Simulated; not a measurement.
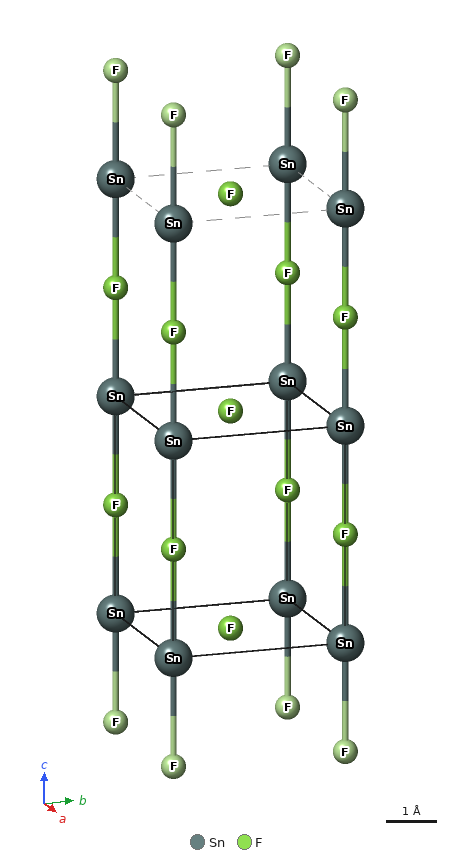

The image is a ball-and-stick drawing of a crystal, viewed slightly off an axis. The structure is repeated 1×1×2 times; solid lines mark one simulation cell. Atoms of adjacent cells appear where they bond to atoms in the box, in fainter colours.

Input used:
```yaml
crystal:
  lattice:
    - [3.6387050139, 0.0, 0.0]
    - [0.0, 3.6387050139, 0.0]
    - [0.0, 0.0, 4.5121224596]
  atoms:
    - { symbol: Sn, position: [0.0, 0.0, 0.0] }
    - { symbol: F, position: [0.0, 0.0, 0.5] }
    - { symbol: F, position: [0.5, 0.5, 0.0] }
basis:
  ecutwfc: 420
kpoints:
  mp_grid: { grid: [10, 10, 8] }
  band_path:
    path:
      - [[0.0, 0.0, 0.0], [0.0, 0.5, 0.0], [0.5, 0.5, 0.0], [0.0, 0.0, 0.0], [0.0, 0.0, 0.5], [0.0, 0.5, 0.5], [0.5, 0.5, 0.5], [0.0, 0.0, 0.5]]
      - [[0.0, 0.5, 0.0], [0.0, 0.5, 0.5]]
      - [[0.5, 0.5, 0.0], [0.5, 0.5, 0.5]]
    npoints: 14
hamiltonian:
  xc: pbesol
scf:
  occupations: { method: gaussian, width: 0.02 }
  n_extra_bands: 7
output:
  forces: true
  stress: true
  eigenvalues: true
  populations: true
  dos: { projected: true, de: 0.02, nscf_kmesh: { grid: [15, 15, 12] } }
  bader: true
  write_density: true
  write_potential: true
  elf: true
  volumetric_format: npy
```
Run as:
```sh
dft run input.yaml --threads 1 --pin off --max-ram 2048MiB --backend cpu --events-out ev --progress --plain --runs-dir out
```

Results below were computed with an electronic-structure code, DFT PBEsol, scalar-relativistic, plane waves, PAW; the settings were plane-wave cutoff 420 eV, a 10×10×8 mesh of k-points, Gaussian smearing of 0.02 eV, no spin polarisation.

What is the band gap, if any?

A semiconductor at this level, with a gap of 0.48 eV, direct.

Give the pressure and its sign.

The computed pressure is -2.7 GPa (stretched: it would shrink).

The structure was taken from a structure type filled with these elements by a generator (whether the compound takes this form wasn't checked). Earlier steps of the study may have refined or changed the cell and positions. The program was used for an electronic-structure calculation on it.

Timing: the PBEsol single point behind this (3 atoms in its input) took 40 s (wall time) on one thread of Arm Neoverse V1, with a peak memory of 0.43 GiB. The host was shared with other jobs. The program was a development build.
